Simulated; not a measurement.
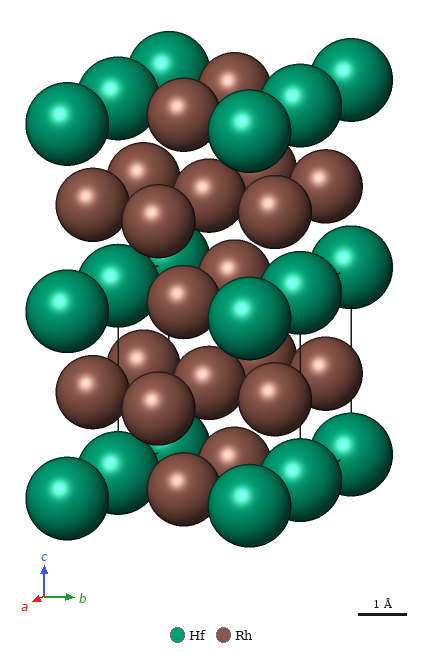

This is crystalline HfRh3 (built on the AuCu3 type). The picture is a spheres-only view of the cell of the calculation, repeated 2 × 1 × 2 with one cell outlined, seen slightly off an axis.

The calculation used DFT PBE, scalar-relativistic, plane waves, PAW. (plane-wave cutoff 420 eV; k-point mesh 10 × 10 × 10; occupations gaussian; smearing width 0.05 eV; no spin polarisation)

The variant: The cell is strained by +1.0 % along [0 1 1], −1.0 % along [0 1 −1], none along the third axis (volume 0.0 %), the atoms keeping their fractional coordinates. No relaxation follows.

What is the effect?

Answer. It costs 2.9 meV per atom. Pressure: 0.0 GPa before, 0.1 GPa after. The principal stresses (compression positive) are 3.2 GPa along [0 1 −1], −2.9 GPa along [0 1 1], none along the third axis. All forces vanish by symmetry. Both are metals. Among the bonded contacts that change: Rh–Rh 2.790 → 2.762 to 2.818 Å, Hf–Rh 2.790 → 2.762 to 2.818 Å. The space group (tolerance 0.01 Å) goes from Pm-3m (No. 221) to Cmmm (No. 65).

Of two timed runs behind this (PBE single point; inputs of 4 atoms), the shorter took 3.5 s of wall time and the longer 11 s, on 2 threads of Arm Neoverse V2. The hosts were shared with other jobs. The program was a development build.
